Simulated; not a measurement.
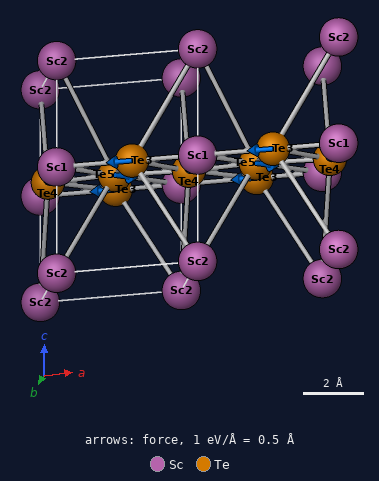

Starting geometry of a crystal of Sc₂Te₃ (a generated structure, set up in P-62m) (coarse preliminary run) with the computed forces as blue arrows. The picture is a ball-and-stick view of the cell of the calculation, repeated 2 × 1 × 1 with one cell outlined, seen from a free direction.

Level of theory: DFT PBE, scalar-relativistic, plane waves, PAW. Set-up: plane-wave cutoff 420 eV; k-point mesh 6 × 6 × 4; occupations gaussian; smearing width 0.1 eV; no spin polarisation; cell and atoms relaxed; force threshold 0.04 eV/Å; at most 70 steps.

> What follows when this structure is relaxed?

It isn't relaxed: the largest force vector, on Te atoms, is 1.97 eV/Å. Measured relative to the changing cell, the final displacements run against the starting forces (cosine between the two patterns −1.00). Over 10 accepted moves (12 points after the start) the energy falls by 9.194 eV per cell of the calculation. Largest force component: 2 eV/Å at the start, 0.0051 eV/Å at the end. The pressure goes from 31.50 to 0.00 GPa. At 2 points the geometry stayed and the basis and grid were re-selected for the new cell (energy shift of 0.109 eV per cell of the calculation at most each time). The largest moves relative to the cell, 0.046 Å, are those of Te3, Te4 and Te5. Te3 goes along +a. Sc stays in place. The volume changes by +14.0 %, with a = b 5.176 → 6.344 Å (+22.6 %), c 7.261 → 5.511 Å (−24.1 %). Some distances before and after: Sc1–Sc2 3.630 → 2.756 Å, Sc1–Te3 2.767 → 3.437 Å, Te3–Te4 2.607 → 3.205 Å, Sc1–Te3 (another image) 2.409 → 2.906 Å. Bond angles that change, for instance: Te4–Te3–Te5 106.3° → 103.5°, Te4–Te3–Te4 166.3° → 163.5°, Te4–Te3–Te5 133.7° → 136.5°. The space group stays P-62m (No. 189). Cost: 4.1 min on 1 thread of Intel(R) Xeon(R) Processor @ 2.70GHz, on a shared host, peak memory 0.5 GiB.
